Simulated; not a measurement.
System MgF2 (space group Fm-3m, No. 225); source of the atomic positions: the input geometry of an electronic-structure calculation (not necessarily at equilibrium); the starting structure was generated, so it need not be a known form of this composition.

```
Mg F
1.0
     4.92268    0.00000    0.00000
     0.00000    4.92268    0.00000
     0.00000    0.00000    4.92268
Mg F
4 8
Direct
  0.00000 0.00000 0.00000
  0.00000 0.50000 0.50000
  0.50000 0.00000 0.50000
  0.50000 0.50000 0.00000
  0.25000 0.75000 0.75000
  0.25000 0.25000 0.75000
  0.25000 0.25000 0.25000
  0.25000 0.75000 0.25000
  0.75000 0.75000 0.25000
  0.75000 0.25000 0.25000
  0.75000 0.25000 0.75000
  0.75000 0.75000 0.75000
```

Describe the stacking along [111], with columns A (0, 0), B (1/3, 2/3), C (2/3, 1/3) of the hexagonal mesh spanned by (a − b)/2 and (b − c)/2.

Mg(A) – F(B) – F(A) – Mg(B) – F(C) – F(B) – Mg(C) – F(A) – F(C) (nine layers in 8.53 Å).

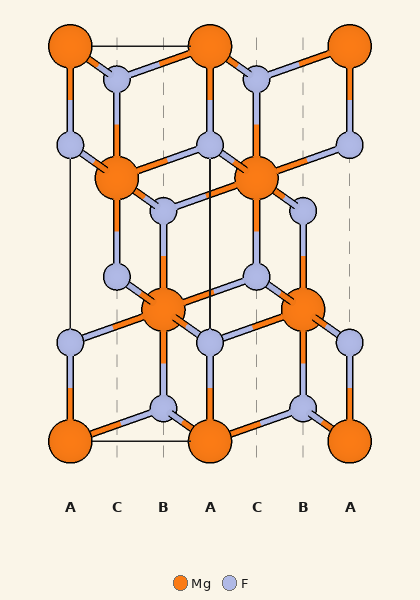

The picture looks along a close-packed row of the hexagonal mesh; [111] points upwards. The dashed lines mark the three columns A (0, 0), B (1/3, 2/3) and C (2/3, 1/3). The box is the hexagonal cell of the face-centred cubic lattice. The sequence starts with the first layer at or above the cell's origin.

Cost: the HSE06 single point behind this (3 atoms in its input) took 16 s of wall time on 4 threads (processor not recorded). Command: `dft run input.yaml --threads 4 --pin off --max-ram 3686MiB --backend cpu --events-out ev --progress --plain --runs-dir out`. The program was a development build.
